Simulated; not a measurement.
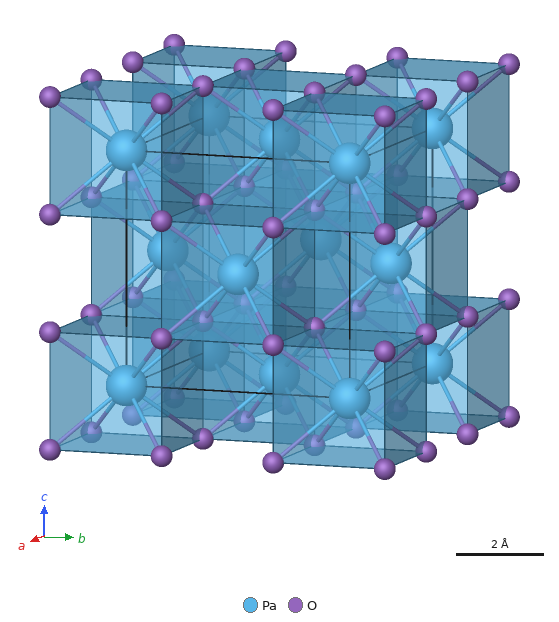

**Figure 1.** The structure (polyhedral view of the cell 4 times as large as that of the calculation, set on its symmetry axes, seen slightly off an axis; polyhedra are completed across the faces of the cell).

**Single-point calculation, with input and output: PaO2 (part 1 of 4)**

- system: PaO2 (3 atoms in the cell)
- method: DFT LDA+U, scalar-relativistic, plane waves, PAW, Ueff = 6 eV on Pa atom 1 f, spin-polarised

The structure was built on a prototype by a generator; it need not be a known phase. It belongs to a series of runs on one base structure; here: random orbitals: random, high filling. Figures and captions count atoms from 1; the log counts them from 0 in places.

**What the program printed**
```
Warning: crystal.symmetry: narrowed to the stabiliser of the occupation matrices — unitary ops 48 → 2; lowered by the specified shell (site 0, l: f); largest admitted image defect 2.2e-16, smallest excluded 1.1e-1 — at a splitting's scale: the group the occupation matrices' own texture admits
Pa: projections on atomic orbitals take those of the free atom [Xe 4f14 5d10] 5f2 6s2 6p6 6d1 7s2, of charge +0.00 (hamiltonian.pseudopotentials.projection_atoms); the dataset's partial waves leave at most 6.5e-5 of an orbital's norm unspanned inside its sphere
O: projections on atomic orbitals take those of the free atom [He] 2s2 2p4, of charge +0.00 (hamiltonian.pseudopotentials.projection_atoms); the dataset's partial waves leave at most 1.9e-8 of an orbital's norm unspanned inside its sphere
band count auto-derived: 22, from the close of a first SCF at 17 (N_el = 25.0; filled up to band 13; 17 by the electrons, moments and atoms)
Engine: dft, aarch64-unknown-linux-gnu
Pseudopotentials: kind: paw
Pseudopotential: Pa, paw, valence charge 13, recommended cutoff 420 eV (normal), Pa.paw
Pseudopotential: O, paw, valence charge 6, recommended cutoff 420 eV (normal), O.paw
Functional definition: SPW92
  exchange = slater_x
  correlation = pw_c
Crystal: 3 atoms, lattice volume = 41.707 Å³
Basis set: ecut = 420 eV, 869 PW (Γ)
Bands: 17, of which v1, the nominal top of the filled ones, is band 13 counted from 1 (12 counted from 0)
Symmetry: 2 space group operations
k-points: 112 of 216
Non-local potential: Pa, projectors of the file, l = 0: 3, l = 1: 2, l = 2: 2, l = 3: 3
Non-local potential: O, projectors of the file, l = 0: 2, l = 1: 2, l = 2: 1
PAW form: soft (Blöchl's): semilocal exchange-correlation on the pseudo side does not see the compensation charge
PAW frozen core: Pa, regenerated for the run's functional, and the local potential with it (the file was generated under x = pbe(κ = 0.804, μ = 0.2195149727645171), c = pbe(β = 0.06672455060314922))
PAW frozen core: O, regenerated for the run's functional, and the local potential with it (the file was generated under x = pbe(κ = 0.804, μ = 0.2195149727645171), c = pbe(β = 0.06672455060314922))
PAW one-centre angular grid: Pa, 590 points (default); XC on 64 Gauss nodes
PAW one-centre angular grid: O, 110 points (default); XC on 64 Gauss nodes
Initial density: superposition of atomic densities (chi_scale 0.1, normalization cell, long waves kept (reshape's long-wave potential 0.00 eV rms))
Starting moments: Σ|m| = 1 μB on 1 of 3 sites
Initial wavefunctions: pseudopotential atomic-orbital guess
Functional: x = slater, c = lda
```

The run behind this (3 atoms in its input) took 3 min of wall time on 2 threads of Arm Neoverse N1, with a peak memory of 0.7 GiB. The command was `dft run input.yaml --threads 2 --pin off --max-ram 3072MiB --backend cpu --events-out ev --progress --plain --runs-dir out`. The host was shared, so the time is rough. The program was a development build.
